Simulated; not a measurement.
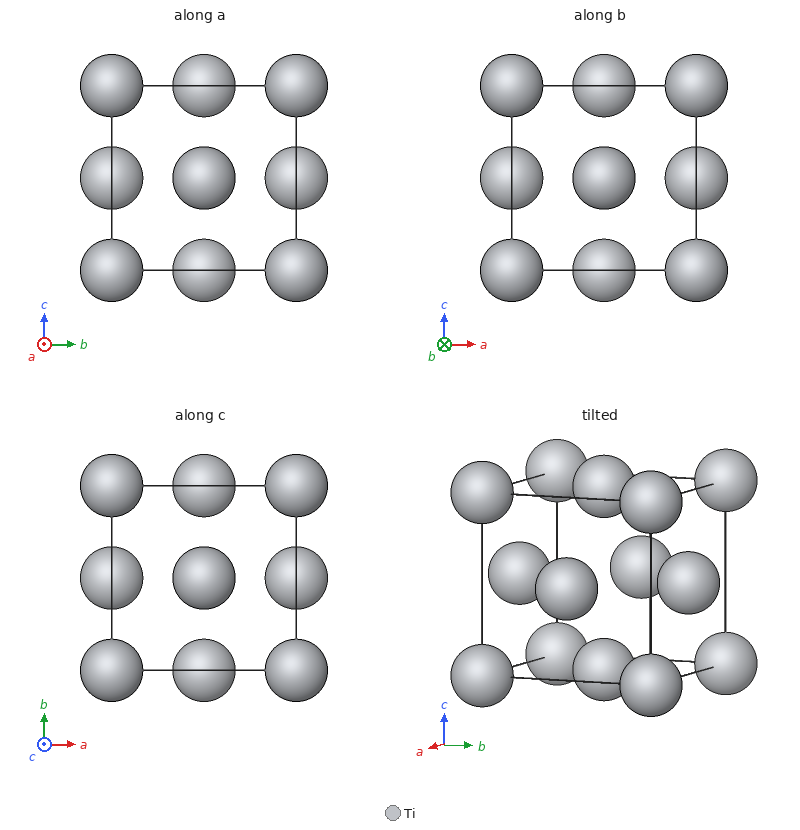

The image is a spheres-only drawing of a crystal, viewed along the a axis, along the b axis, along the c axis and slightly off an axis. The conventional unit cell is drawn as a box.

Lattice parameters: a = 4.115 Å, b = 4.115 Å, c = 4.115 Å, α = 90.00°, β = 90.00°, γ = 90.00°.

Question: Reconstruct the structure as a table of Wyckoff sites.

Answer: Space group Fm-3m (No. 225).
| atom | site | x | y | z |
| --- | --- | --- | --- | --- |
| Ti | 4a | 0.0000 | 0.0000 | 0.0000 |

The model was built from a structure type filled with this element by a generator (whether the element takes this form wasn't checked). Earlier steps of the study may have refined or changed the cell and positions. The program was used for an electronic-structure calculation on it.

The run behind this needed 0.27 s on 4 threads of Arm Neoverse V1, with a peak memory of 0.25 GiB. The host was shared, so the time is rough. The program was a development build.
